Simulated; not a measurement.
Input file:

```
crystal:
  lattice:
    - [0.0, 2.8103876251, 2.8103876251]
    - [2.8103876251, 0.0, 2.8103876251]
    - [2.8103876251, 2.8103876251, 0.0]
  atoms:
    - { symbol: Li, position: [0.0, 0.0, 0.0] }
    - { symbol: Cl, position: [0.25, 0.25, 0.25] }
kpoints:
  mp_grid: { grid: [8, 8, 8] }
  band_path:
    path:
      - [0.0, 0.0, 0.0]
      - [-0.5, -0.5, 0.0]
      - [-0.375, -0.375, 0.25]
      - [-0.375, 0.0, 0.375]
      - [0.0, 0.0, 0.5]
      - [-0.5, -0.25, 0.25]
    npoints: 1
hamiltonian:
  xc: r2scan
scf:
  occupations: { method: fixed }
  n_extra_bands: 4
output:
  forces: true
  stress: true
  eigenvalues: true
  write_density: true
  write_potential: true
  elf: true
  volumetric_format: npy
```

Launched as:

```sh
dft run input.yaml --threads 4 --pin off --max-ram 3686MiB --backend cpu --events-out ev --progress --plain --runs-dir out
```

Below, planes, directions and counts refer to the conventional cell (a = 5.62 Å, b = 5.62 Å, c = 5.62 Å, α = 90.00°, β = 90.00°, γ = 90.00°).

Space group F-43m; started from the zincblende prototype, which need not be the ambient phase; changed on purpose from its base cell (hydrostatic strain +2.8%).

These are results of DFT, r2SCAN, plane waves, PAW, not measurements.

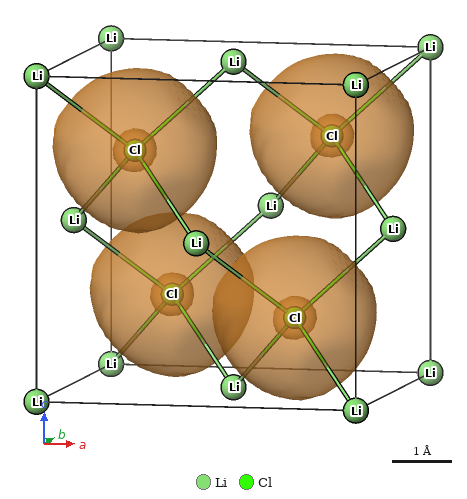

LiCl. Isosurface of the electron localisation function at 0.65 (orange), seen slightly off an axis. Core shells and regions of very low density are left out. Sticks mark near contacts.

In a PAW calculation such maps are meaningful between the atoms, not at the nuclei.

Question: What do the ELF domains correspond to?

Answer: The ELF exceeds this value in four regions wrapped around Cl (the valence shell of each), counted in one cell of 8 atoms. Regions shared between cells count once.

Values along some short contacts:
Li–Cl (2.43 Å): the ELF peaks at about 0.90 in the valence shell of Cl, 0.9 Å from its nucleus, and falls to about 0 next to Li: a largely ionic contact.

Question: Does the calculation give a band gap?

Answer: It is gapped, with a Kohn–Sham gap of 6.4 eV on the k-point mesh, an upper bound to the gap of this method.

Time and hardware: the r2SCAN single point behind this (2 atoms in its input) needed 0.72 s of wall time on 4 threads of Intel Xeon 6975P-C (Granite Rapids), with a peak memory of 0.46 GiB. The host was shared, so the time is rough. The program was a development build.
